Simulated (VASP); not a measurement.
System: NiAs-type MgSe, space group P6_3/mmc (No. 194), 4 atoms in the cell.

```cif
data_structure
_symmetry_space_group_name_H-M 'P 1'
_symmetry_Int_Tables_number 1
_cell_length_a 3.8734
_cell_length_b 3.8734
_cell_length_c 6.4445
_cell_angle_alpha 90.000
_cell_angle_beta 90.000
_cell_angle_gamma 120.000
_cell_volume 83.73
loop_
_atom_site_label
_atom_site_type_symbol
_atom_site_fract_x
_atom_site_fract_y
_atom_site_fract_z
_atom_site_occupancy
Mg1 Mg 0.00000 0.00000 0.00000 1
Mg2 Mg 0.00000 0.00000 0.50000 1
Se1 Se 0.33333 0.66667 0.25000 1
Se2 Se 0.66667 0.33333 0.75000 1
```

VASP; PBE, VASP PAW PBE potentials, release 64 (Mg, Se), no spin polarisation, no spin-orbit coupling, 7×7×4 k mesh in the self-consistent step, 520 eV cutoff.

What does the calculation give for the electronic structure?

There is a gap; over the k points computed it is 2.25 eV. By projected weight, the top eV of the valence band is Se p almost alone (inside the spheres). The tallest peak in the window is at −0.8 eV; by projected weight it is Se p almost alone (inside the spheres).

The density of states was taken on a 11×11×6 mesh with the tetrahedron method. Spin-orbit coupling is left out, which matters for Se. LDA, GGA and most meta-GGA functionals understate gaps. The usual form of MgSe is rocksalt.

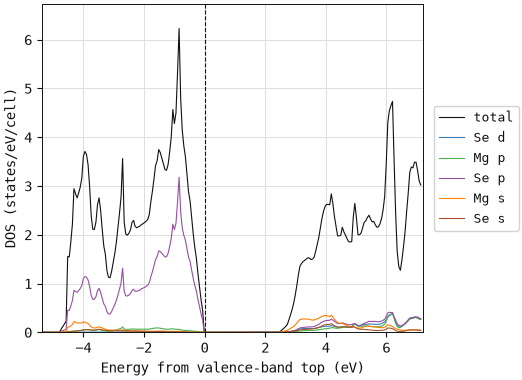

Density of states. Energies are counted from the top of the valence band. The partial curves are projected inside the PAW spheres; the rest of the total lies in parts that aren't drawn and between the spheres.

Run time: the VASP run behind this (4 atoms in its input) took 44 s of wall time on one MPI rank of AMD EPYC 9R45 (Zen 5). Command: `mpirun -np 1 vasp_std > vasp.out`. The host was shared, so the time is rough.
